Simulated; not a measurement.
Mg₅ZnTe₆

```xyz
24
Lattice="7.2406 0.0000 0.0013 0.0000 4.3335 0.0000 -1.5973 0.0000 20.5238" Properties=species:S:1:pos:R:3 pbc="T T T"
Mg   -0.0330    4.2498    6.8620
Mg    3.5873    2.0830    6.8627
Mg    2.0560    2.0830   13.6625
Mg    5.6763    4.2498   13.6631
Mg    0.0000    4.1779    0.0000
Mg    3.6203    2.0112    0.0007
Mg   -0.0059    4.1825    3.4302
Mg    3.6144    2.0158    3.4309
Mg    2.0289    2.0158   17.0943
Mg    5.6492    4.1825   17.0949
Zn   -0.7987    1.1132   10.2619
Zn    2.8216    3.2799   10.2626
Te    2.4043    4.1981    5.1440
Te    6.0247    2.0314    5.1446
Te    1.0117    0.0483   11.9733
Te    4.6320    2.2150   11.9740
Te    0.8224    4.1761   18.8093
Te    4.4427    2.0093   18.8099
Te    1.0113    2.2150    8.5511
Te    4.6316    0.0483    8.5518
Te   -0.3814    2.0314   15.3805
Te    3.2389    4.1981   15.3812
Te    1.2006    2.0093    1.7152
Te    4.8209    4.1761    1.7159
```

Space group C2; a structure generated by program, which may or may not match a known phase; changed on purpose from its base cell (the structure that the rattled cell fell into).

All numbers below come from DFT PBE, scalar-relativistic, plane waves, PAW.

In a PAW calculation such maps are meaningful between the atoms, not at the nuclei.

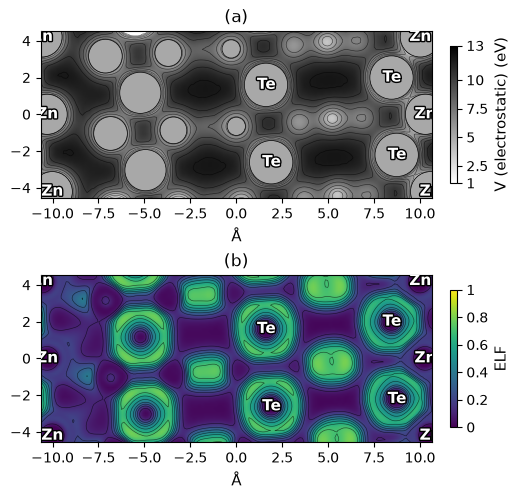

Figure 1. (a) electrostatic potential (local pseudopotential plus Hartree) felt by an electron; (b) ELF on the (11̄0) plane of the conventional cell. Grey discs cover the atomic cores in the potential map.

**Read the bonding off the picture.**

Atoms in the plane: Zn and Te.
Atoms just off the plane (Mg, 0.8 Å away and Te, 0.4 Å away) can leave unmarked features too.
Zn–Te (2.72 Å): the ELF peaks at about 0.70 in the valence shell of Te, 1.3 Å from its nucleus, and is about 0.65 at the midpoint.
Outside the cores the potential energy rises away from the atoms and is highest about 2.4 Å from the nearest atoms; its zero is arbitrary.

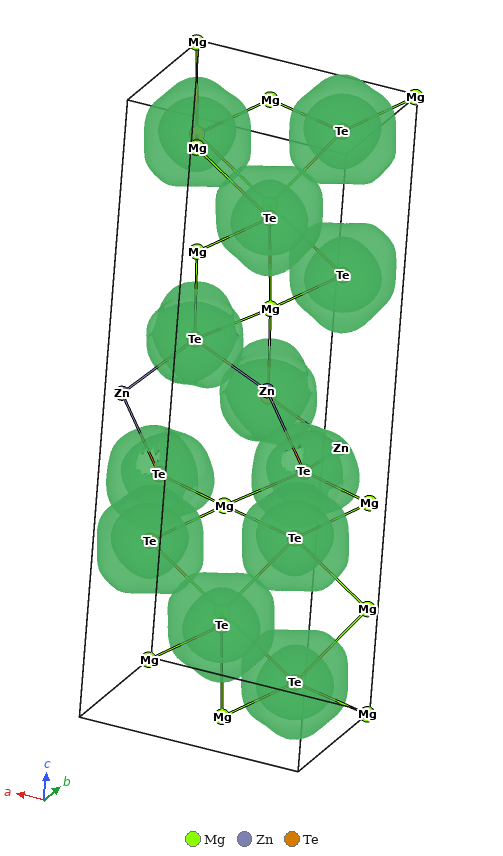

Figure 2. Isosurface of the ELF at 0.6 (green), seen at an oblique angle. Only the valence region is drawn (cores and ρ < 0.01 e/Å³ removed). Sticks mark near contacts.

**Identify the bonds, lone pairs and shells in this picture.**

At this value the surface marks out twelve regions wrapped around Te (the valence shell of each), counted in one cell of 24 atoms. Regions shared between cells count once. Along the contacts the grid gives the following. Zn–Te (2.71 Å): the ELF peaks at about 0.70 in the valence shell of Te, 1.3 Å from its nucleus, and is about 0.65 at the midpoint. Mg–Te (2.84 Å): the ELF peaks at about 0.85 in the valence shell of Te, 1.4 Å from its nucleus, and is about 0.85 at the midpoint.

**Does the calculation give a band gap?**

It is gapped, with a Kohn–Sham gap of 0.92 eV at the computed k-points (the band edges may lie off the mesh, which would make the gap smaller).

Cost: the PBE cell relaxation behind this (12 atoms in its input) took 8.8 min on one thread of Arm Neoverse V2, with a peak memory of 1.1 GiB. Command: `dft run input.yaml --threads 1 --pin off --max-ram 2560MiB --backend cpu --events-out ev --progress --plain --runs-dir out`. The host was shared, and the program was a development build.
